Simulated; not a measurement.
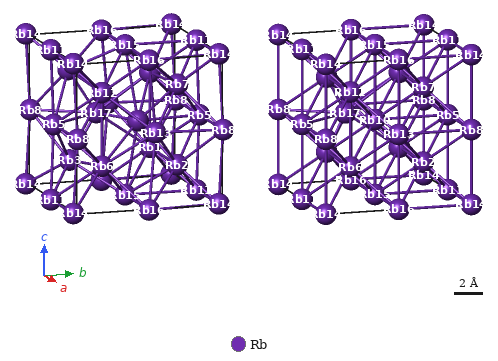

Two geometries of a defect cell of composition Rb, drawn at one scale. One is the start of a relaxation, the other its converged end. Style: ball-and-stick. Shown: the cell of the calculation (origin shifted), slightly off an axis.

All numbers below come from an electronic-structure code, DFT PBEsol, scalar-relativistic, plane waves, PAW. (plane-wave cutoff 420 eV; k-point mesh 2 × 2 × 2; occupations gaussian; smearing width 0.05 eV; no spin polarisation; atoms relaxed in a fixed cell; force threshold 0.03 eV/Å; at most 60 steps)

Question: Which of the two is the end point?

Answer: The left one is the relaxed one. It is an interstitial Rb in bcc Rb. The run was meant to prepare an end point of a later path (interstitial hop) calculation, from a guessed geometry; whether the relaxed structure still is that end point isn't judged here. The largest moves, 0.95 Å, are those of Rb atoms. The cell stays as it was. Among the contacts that change: Rb–Rb 4.841 → 6.431 Å, Rb–Rb 4.841 → 6.327 Å, Rb–Rb 4.841 → 6.229 Å, Rb–Rb 5.590 → 4.420 Å. New near contacts form: Rb–Rb (5.59 → 4.42 Å). Over 8 geometry steps the energy falls by 1.518 eV per cell of the calculation. Largest force component: 1.1 eV/Å at the start, 0.014 eV/Å at the end.

Cost: the PBEsol relaxation behind this (17 atoms in its input) needed 52 s on 4 threads of Intel Xeon 6975P-C (Granite Rapids), with a peak memory of 3 GiB. Command: `dft run input.yaml --threads 4 --pin off --max-ram 10240MiB --backend cpu --events-out ev --progress --plain --runs-dir out`. The host was shared, so the time is rough. The program was a development build.
